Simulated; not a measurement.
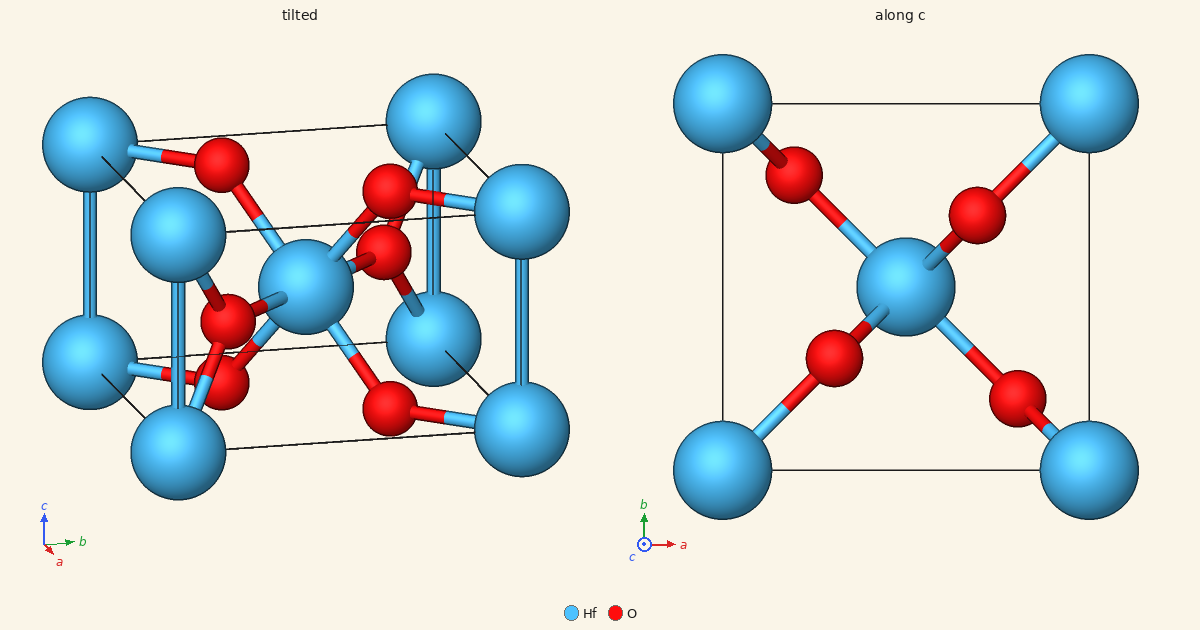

View slightly off an axis and along the c axis, drawn as a ball-and-stick model. The wireframe shows the conventional unit cell.

HfO2, rutile, space group P4_2/mnm (No. 136), a = 4.983 Å, b = 4.983 Å, c = 3.166 Å, α = 90.00°, β = 90.00°, γ = 90.00°. The structure was taken from a structure type filled with these elements by a generator (whether the compound takes this form wasn't checked). The cell was then strained or its atoms displaced on purpose. It was run through an electronic-structure code as a DFT input.

This one geometry was computed with an electronic-structure code (DFT, plane waves, PAW) at four levels of theory: PBE, r2SCAN, r2SCAN with spin-orbit coupling and HSE06. It was relaxed with r2SCAN and then strained.

Q: Which level gives the highest pressure at this volume, and what does that say about its equilibrium volume?

A: Highest: PBE (-2.2 GPa), which points to the largest equilibrium volume. Lowest, with the smallest volume: r2SCAN (-7.1 GPa) and r2SCAN with spin-orbit coupling (-7.3 GPa). Levels within 0.5 GPa of each other can't be told apart.

Q: How does the band gap change with the level of theory?

A: PBE: a gap of 3.81 eV, direct; r2SCAN with spin-orbit coupling: a gap of 4.33 eV, direct; r2SCAN: a gap of 4.34 eV, direct; HSE06: a gap of 5.43 eV, direct.

Q: Collect the results in a table.

A:
| level | cutoff (eV) | k-mesh of the run's cell | gap (eV) | pressure (GPa) |
| --- | --- | --- | --- | --- |
| PBE | 420 | 6×6×8 | 3.81 | -2.2 |
| r2SCAN | 500 | 6×6×8 | 4.34 | -7.1 |
| r2SCAN with spin-orbit coupling | 500 | 6×6×8 | 4.33 | -7.3 |
| HSE06 | 420 | 4×4×4 | 5.43 | -6.8 |

Gaps are taken on the k-mesh, the band path or extra points of each run.

Cost: 4 timed runs behind this (inputs of 6 atoms) took 4 to 45 s of wall time each, on 2 threads of AMD EPYC 7R13 (Zen 3), plus one NVIDIA H100 GPU for 2 of the runs. Of these: PBE single point, 4 s on 2 threads; r2SCAN single point, 7.8 s on 2 threads; HSE06 single point, 45 s on one NVIDIA H100 GPU, with 2 threads. This isn't a like-for-like benchmark. The hosts were shared, so the times are rough. The program was a development build.
